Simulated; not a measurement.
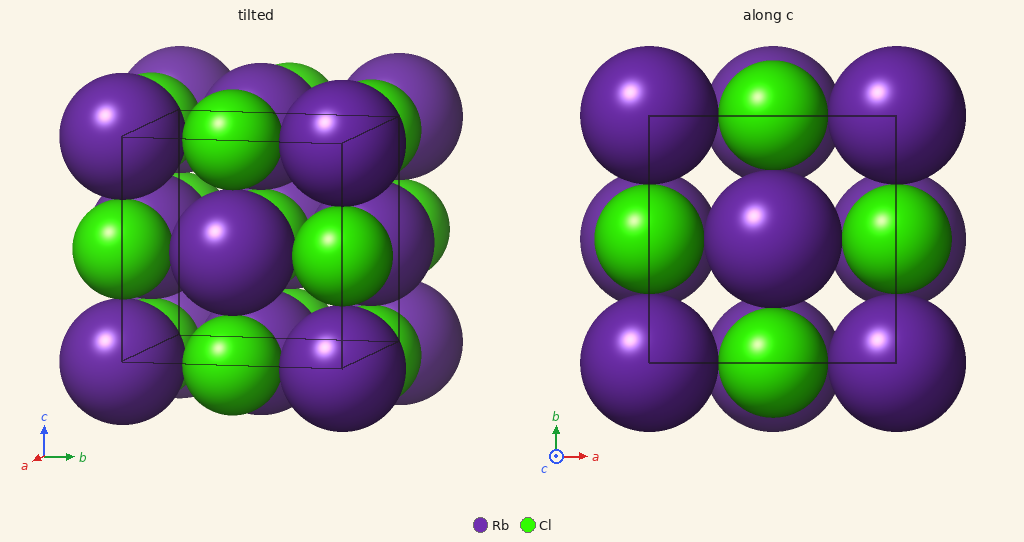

We look at a space-filling model of the crystal slightly off an axis and along the c axis. Lines trace the edges of the conventional unit cell.

RbCl, rock salt (NaCl type), space group Fm-3m (No. 225), a = 6.612 Å, b = 6.612 Å, c = 6.612 Å, α = 90.00°, β = 90.00°, γ = 90.00°. The structure comes from a structure type filled with these elements by a generator (whether the compound takes this form wasn't checked). Earlier steps of the study, as a rule a relaxation of our own, may have changed the cell and positions, so they can lie some per cent off the listed ones. The program was used for an electronic-structure calculation on it.

This one geometry was computed with an electronic-structure code (DFT, plane waves, PAW) at three levels of theory: r2SCAN, HSE06 and PBE. It was relaxed beforehand with r2SCAN.

Question: How does the band gap change with the level of theory?

Answer: PBE: a gap of 4.96 eV, direct; r2SCAN: a gap of 5.56 eV, direct; HSE06: a gap of 6.25 eV, direct.

Question: Collect the results in a table.

Answer:
| level | cutoff (eV) | k-mesh of the run's cell | gap (eV) | pressure (GPa) |
| --- | --- | --- | --- | --- |
| r2SCAN | 500 | 6×6×6 | 5.56 | 0.0 |
| HSE06 | 420 | 4×4×4 | 6.25 | 0.3 |
| PBE | 420 | 6×6×6 | 4.96 | 0.6 |

Gaps are taken on the k-mesh, the band path or extra points of each run.

Wall time of the runs with 2 atoms in the input: PBE single point, 0.57 s; r2SCAN single point, 1.4 s; HSE06 single point, 11 s. They ran on 4 threads of Arm Neoverse V1. Launch command: `dft run input.yaml --threads 4 --pin off --max-ram 4608MiB --backend cpu --events-out ev --progress --plain --runs-dir out`. Each time covers all that its run computed. The hosts were shared, and the program was a development build.
